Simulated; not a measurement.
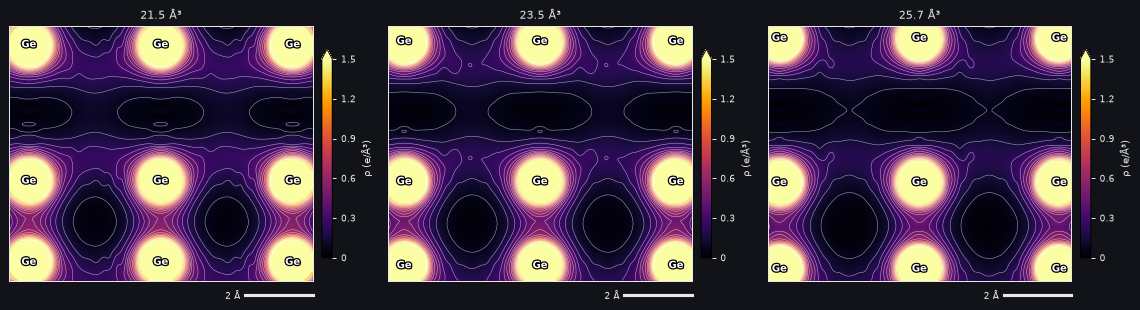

Ge. The valence electron density of cells scaled evenly to different volumes (given per atom above each panel), on the (010) plane of each (indices in the axes of the cell below), at one length scale and on one colour scale.

Started from the lonsdaleite (2H) prototype, which need not be the ambient phase.

Computed with DFT, PBE, plane waves, PAW.

The density is the valence pseudo-density of a PAW calculation; it isn't the true density close to the nuclei.

The largest cell:

```xyz
4
Lattice="4.1575 0.0000 0.0000 -2.0788 3.6005 0.0000 0.0000 0.0000 6.8565" Properties=species:S:1:pos:R:3 pbc="T T T"
Ge    0.0000    2.4004    0.0014
Ge    2.0788    1.2002    3.4296
Ge    0.0000    2.4004    2.5698
Ge    2.0788    1.2002    5.9981
```

| volume (Å³/atom) | Ge–Ge contact in the plane (Å) | ρ at its midpoint (e/Å³) | pressure (GPa) | 
| --- | --- | --- | --- |
| 21.47 | 2.416 | 0.540 | 8.1 | 
| 23.50 | 2.493 | 0.470 | 0.9 | 
| 24.93 | 2.543 | ? | ? | 
| 25.66 | 2.568 | 0.420 | −3.6 | 

> Estimate the missing row, and compare with the calculation.

Over the known rows ln ρ falls by 1.65 per Å of Ge–Ge distance (a least-squares line), which gives 0.436 e/Å³ at 2.543 Å; the calculation gives 0.434 e/Å³. For the pressure, a straight line in volume between the neighbouring rows gives −2.1 GPa; the calculation gives −2.3.

Run times: 4 timed runs behind this (PBE single point; inputs of 4 atoms) took 3.6 to 4.6 s of wall time each, on 2 threads of AMD EPYC 7R13 (Zen 3). Launch command: `dft run input.yaml --threads 2 --pin off --max-ram 29491MiB --backend cpu --events-out ev --progress --plain --runs-dir out`. The hosts were shared with other jobs. The program was a development build.
